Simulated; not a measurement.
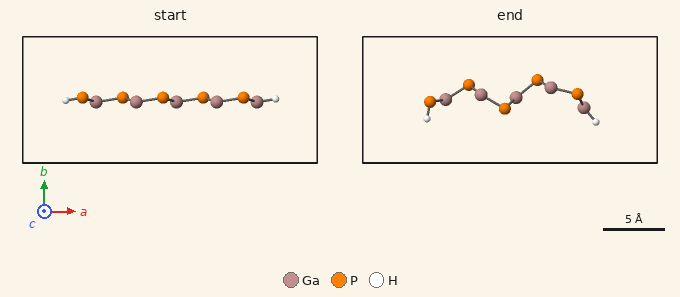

The structure of a wire of composition Ga₅P₅H₂ before (left) and after (right) a relaxation, at one scale.

A ball-and-stick model of the 2 repeat of the cell, with the vacuum cut short, seen along the c axis.

Case: zigzag ribbon, 5 formula units a period, edges capped with H, edge spins parallel.

All numbers below come from DFT PBEsol, scalar-relativistic, plane waves, PAW.

Input
```yaml
crystal:
  lattice:
    - [26.4, 0.0, 0.0]
    - [0.0, 9.7, 0.0]
    - [0.0, 0.0, 3.8580479846]
  atoms:
    - { symbol: Ga, position: [0.2651706784, 0.4812569258, 0.5] }
    - { symbol: Ga, position: [0.3917300558, 0.4812569258, 1.0] }
    - { symbol: Ga, position: [0.5182894332, 0.4812569258, 0.5] }
    - { symbol: Ga, position: [0.6448488106, 0.4812569258, 1.0] }
    - { symbol: Ga, position: [0.771408188, 0.4812569258, 0.5], spin: 1.0 }
    - { symbol: P, position: [0.2229842192, 0.5187430742, 1.0], spin: 1.0 }
    - { symbol: P, position: [0.3495435966, 0.5187430742, 0.5] }
    - { symbol: P, position: [0.4761029741, 0.5187430742, 1.0] }
    - { symbol: P, position: [0.6026623515, 0.5187430742, 0.5] }
    - { symbol: P, position: [0.7292217289, 0.5187430742, 1.0] }
    - { symbol: H, position: [0.8301009921, 0.5073336244, 0.5] }
    - { symbol: H, position: [0.1698990079, 0.4951577799, 0.0] }
basis:
  ecutwfc: 420
kpoints:
  mp_grid: { grid: [1, 1, 14] }
hamiltonian:
  xc: pbesol
scf:
  occupations: { method: gaussian, width: 0.05 }
output:
  forces: true
  stress: true
  eigenvalues: true
  populations: true
  write_density: true
  write_potential: true
  elf: true
  volumetric_format: npy
magnetization:
  spin_polarized: true
relax:
  adjacent_minimum: "off"
  f_tol: 0.02
  max_steps: 45
  cell: { fix: [a, b, alpha, beta, gamma], stress_tol: 0.03 }
```

Launched with:
```bash
dft run input.yaml --threads 4 --pin off --max-ram 11264MiB --backend cpu --events-out ev --progress --plain --runs-dir out
```

> What changed between the two?

The run was cut off at its time limit before the relaxation converged, so the last structure is only a point on the way. The atom that moves furthest relative to the centre of the atoms is H11 (2.53 Å). Largest moves by element: H 2.53 Å, P 1.54 Å, Ga 1.28 Å. Along the periodic axis the drawn cell goes c 7.716 → 7.558 Å (−2.1 %). Some distances before and after: Ga1–P6 2.257 → 2.298 Å, Ga2–P7 2.257 → 2.295 Å, Ga1–P7 2.257 → 2.279 Å, Ga5–H11 1.570 → 1.555 Å. Among the angles between lasting bonds that change: Ga2–P8–Ga3 117.5° → 98.4°, Ga1–P7–Ga2 117.5° → 100.5°, Ga1–P6–H12 117.5° → 100.6°. Over 18 accepted moves (19 points after the start) the energy falls by 0.678 eV per cell of the calculation. The largest force component goes from 0.46 to 0.096 eV/Å. The line search rejected the trial step at point 14 of the run, counted from 0. The program noted that the starting moments weren't kept.

Time and hardware: the PBEsol cell relaxation behind this (12 atoms in its input) was stopped at its time limit after 42 min of wall time on 4 threads of Intel Xeon at 2.5 GHz (Skylake/Cascade Lake), with a peak memory of 2.1 GiB. The host was shared, and the program was a development build.
